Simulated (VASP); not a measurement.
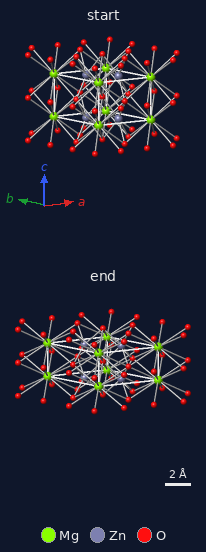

The structure of a crystal of MgZn₂O₃ (a generated structure, set up in P6/mmm) before (top) and after (bottom) a relaxation, at one scale.

Style: ball-and-stick. Shown: the cell of the calculation, from a free direction.

The run lets cell and atoms move.

Theory: VASP 6.6.1, Kohn-Sham DFT of a periodic cell, PBE, VASP PAW PBE potentials, recommended.

Input
```
SYSTEM = MgZn2O3
ALGO     = Fast           ! electronic algorithm
EDIFF    = 1E-4           ! SCF threshold, eV
EDIFFG   = -0.08          ! ionic threshold
ENCUT    = 520            ! plane-wave cutoff, eV
GGA      = PE             ! functional
IBRION   = 2              ! ionic algorithm
ISIF     = 3              ! what is computed and relaxed
ISMEAR   = 0              ! smearing method
LASPH    = .True.         ! aspherical terms in the spheres
LCHARG   = .False.        ! write CHGCAR
LREAL    = .False.        ! projectors in reciprocal space
LWAVE    = .False.        ! write WAVECAR
NELM     = 60             ! most SCF steps
NSW      = 24             ! ionic steps
PREC     = Normal         ! precision mode
SIGMA    = 0.15           ! smearing width, eV
```

Command:
```bash
cat potpaw_PBE.64/Mg/POTCAR potpaw_PBE.64/Zn/POTCAR potpaw_PBE.64/O/POTCAR > POTCAR
mpirun -np 1 vasp_std > vasp.out
```

Describe what moved and what it gained.

No atom moves by more than 0.005 Å relative to the cell. The volume changes by +1.2 %, with a = b 4.672 → 5.335 Å (+14.2 %), c 3.669 → 2.847 Å (−22.4 %). Some distances before and after: O–Zn 2.277 → 2.097 Å, Mg–O 2.970 → 3.023 Å. Bond angles that change, for instance: O–Zn–O 107.4° → 85.5°, Zn–O–Zn 107.4° → 85.5°, Zn–O–Zn 72.6° → 94.5°. The space group stays P6/mmm (No. 191). After 7 geometry steps the energy has fallen by 832 meV per atom. All forces vanish by symmetry, so only the cell relaxes. Pressure: 4.54 GPa at the start and −0.47 GPa at the end. At step 2 the optimiser overshot: the energy rose above the start, and later steps came back. It ran on 1 thread of Intel(R) Xeon(R) 6975P-C (Granite Rapids) (shared host).

Run time: the PBE cell relaxation behind this (6 atoms in its input) took 39 s of wall time on one MPI rank of Intel Xeon 6975P-C (Granite Rapids). The machine was shared with other jobs, which can slow a run.
